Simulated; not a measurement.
## Electronic structure of ZrS2 in real space

Input

```
crystal:
  lattice:
    - [1.8697165592, 1.0794813588, 6.0215564273]
    - [-1.8697165592, 1.0794813588, 6.0215564273]
    - [0.0, -2.1589627176, 6.0215564273]
  atoms:
    - { symbol: Zr, position: [-0.0001070085, -0.0001070085, -0.0001070085] }
    - { symbol: S, position: [0.4177055994, 0.4177055994, 0.4177055994] }
    - { symbol: S, position: [0.2490680757, 0.2490680757, 0.2490680757] }
kpoints:
  mp_grid: { grid: [8, 8, 8] }
  band_path:
    path:
      - [0.0, 0.0, 0.0]
      - [-0.5, -0.5, -0.5]
      - [-0.5, -0.1851945192, -0.8148054808]
      - [-0.1851945192, 0.1851945192, -0.5]
      - [0.0, 0.0, -0.5]
      - [0.0, 0.3425972596, -0.3425972596]
      - [-0.3425972596, 0.0, -0.6574027404]
      - [-0.5, 0.0, -0.5]
      - [0.0, 0.0, -0.35]
      - [0.286458, 0.5, -0.286458]
    npoints: 1
hamiltonian:
  xc: r2scan
scf:
  occupations: { method: fermi_dirac, width: 0.02 }
  n_extra_bands: 4
output:
  forces: true
  stress: true
  eigenvalues: true
  write_density: true
  write_potential: true
  elf: true
  volumetric_format: npy
```

Run with:

```sh
dft run input.yaml --threads 4 --pin off --max-ram 3686MiB --backend cpu --events-out ev --progress --plain --runs-dir out
```

Below, planes, directions and counts refer to the conventional cell (a = 3.74 Å, b = 3.74 Å, c = 18.06 Å, α = 90.00°, β = 90.00°, γ = 120.00°).

Space group R3m; started from the 3R (MoS2) bulk prototype, which need not be the ambient phase; changed on purpose from its base cell (epitaxial xy strain +4.9%); computed pressure about −5 GPa in this cell.

The calculation used DFT, r2SCAN, plane waves, PAW.

The density is the valence pseudo-density of a PAW calculation; it isn't the true density close to the nuclei.

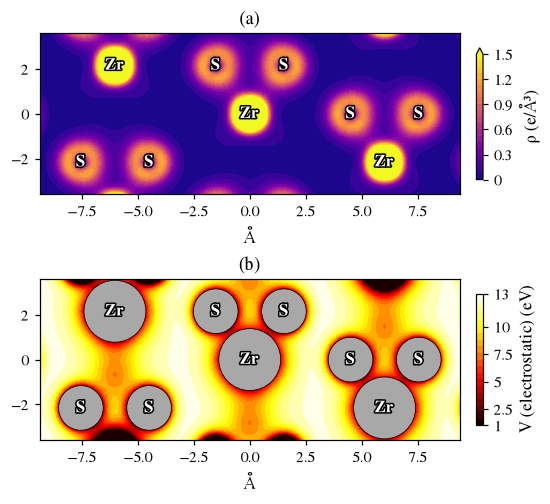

Figure 1. (a) valence charge density (pseudo); (b) electrostatic potential energy of an electron on the (110) plane of the conventional cell. Grey discs cover the atomic cores in the potential map.

### What does the map show?

- Atoms in the plane: Zr and S.
- Zr–S (2.64 Å): the density is about 0.4 e/Å³ at the midpoint.
- Between the atoms the lowest density in this plane is 0.008 e/Å³.
- Outside the cores the potential energy rises away from the atoms and is highest about 1.9 Å from the nearest atoms; its zero is arbitrary.

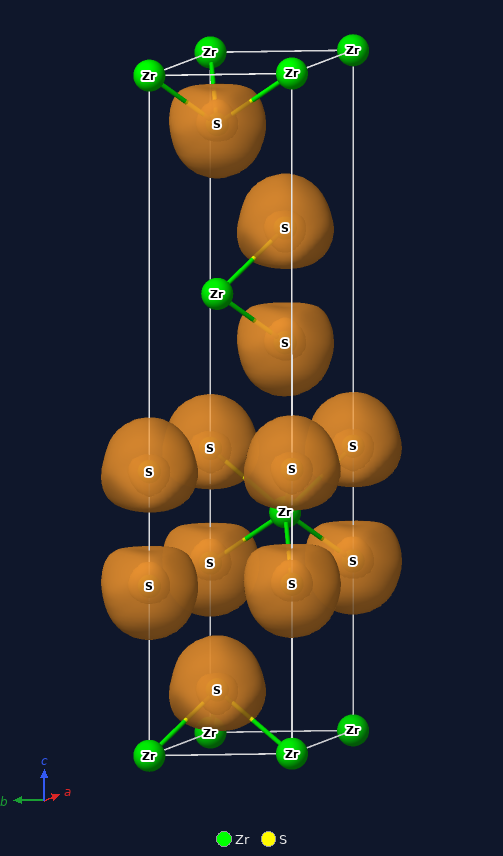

Figure 2. Isosurface of the electron localisation function at 0.7 (orange), seen at an oblique angle. Only the valence region is drawn (cores and ρ < 0.01 e/Å³ removed). Sticks mark near contacts.

### Describe the localisation domains.

At this value the surface marks out six regions wrapped around S (the valence shell of each), counted in one cell of 9 atoms. Any copies at cell faces, edges or corners count once.


Zr–S (2.64 Å): the ELF peaks at about 0.85 in the valence shell of S, 0.9 Å from its nucleus, and is about 0.45 at the midpoint.

Cost: the r2SCAN single point behind this (3 atoms in its input) took 7.1 s of wall time on 4 threads (processor not recorded). The program was a development build.
